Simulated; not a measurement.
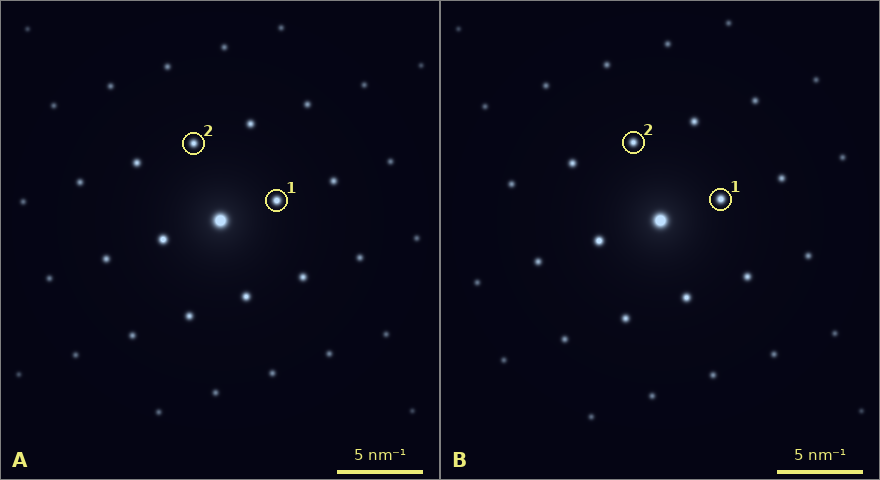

Kinematic electron diffraction patterns (200 kV, B = 0.5 Å², same scale) along [1-10] of the run's own cell, for the start and the end of one relaxation of CO with the program, DFT PBE, scalar-relativistic, plane waves, PAW. k mesh 6×6×6. The start is a generated model structure, and the relaxation ends in the nearest stationary point of its symmetry, not necessarily the ground state. Spot 1 is 0 0 -2 and spot 2 is 1 1 0 in both.

Start structure:

```
C O
1.0
     2.05123   -5.71851    0.00000
     2.05123    5.71851    0.00000
     0.00000    0.00000    5.22673
C O
2 2
Cartesian
  2.0512 1.1373 3.9201
  2.0512 -1.1373 1.3067
  2.0512 2.2727 3.9201
  2.0512 -2.2727 1.3067
```

Which pattern belongs to the start structure, and which to the relaxed one?

Answer. B is the start: its cell gives d(1) = 2.613 Å, d(2) = 2.051 Å and an angle of 90.0°. A is the relaxed structure, with d(1) = 2.799 Å (+7.1 %), d(2) = 2.077 Å (+1.2 %) and 90.0°.

What did the relaxation do to the structure and the energy?

Answer. The volume changed by +9.8 % to 33.65 Å³ an atom; with the mean shift removed, the atoms moved by up to 0.05 Å relative to the cell; the space group stayed Cmcm (No. 63); the free energy fell by 1.6 meV an atom. Relaxed cell: a = 6.150 Å, b = 6.150 Å, c = 5.599 Å, α = 90.00°, β = 90.00°, γ = 140.53°.

Timing: the PBE cell relaxation behind this (4 atoms in its input) needed 94 s (wall time) on one thread of Arm Neoverse V1, with a peak memory of 0.43 GiB. Command: `dft run input.yaml --threads 1 --pin off --max-ram 2560MiB --backend cpu --events-out ev --progress --plain --runs-dir out`. The host was shared, so the time is rough. The program was a development build.
